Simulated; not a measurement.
Ni (P6/mmm, No. 191): the geometry relaxed with the program, DFT PBEsol, scalar-relativistic, plane waves, PAW; the starting structure was generated, so it need not be a known form of this composition.

```
Ni
1.0
     3.92654    0.00000    0.00000
    -1.96327    3.40048    0.00000
     0.00000    0.00000    2.37904
Ni
3
Direct
  0.00000 0.00000 0.00000
  0.33333 0.66667 0.50000
  0.66667 0.33333 0.50000
```

> What will a dark-field STEM-like image along [001] show? Simulated incoherent Z contrast: every atom adds Z^1.7 spread by a probe of 1.11 Å full width; channelling and multiple scattering are left out. The probe carries 25 % of its weight in a tail 2.5 times as wide. The speckle of an amorphous layer was added.

The columns repeat on a hexagonal net with a repeat of 2.27 Å (plane group p6mm). All columns are alike (Ni). The shortest distance between visible columns is 2.27 Å in projection. Along the beam the structure repeats every 2.38 Å (by the cell; the image doesn't show it).

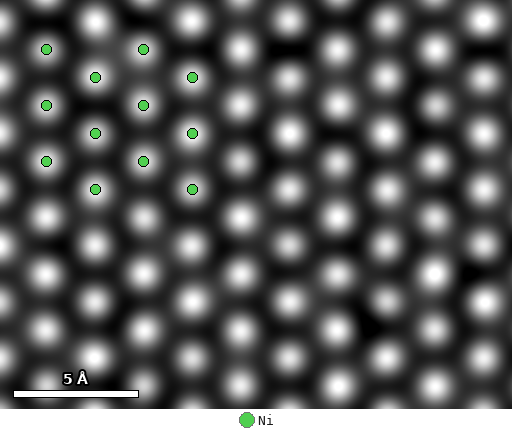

The simulated image, with the columns of the model marked in one corner.

Run time: the PBEsol cell relaxation behind this (3 atoms in its input) took 2.8 min of wall time on one thread (processor not recorded). The program was a development build.
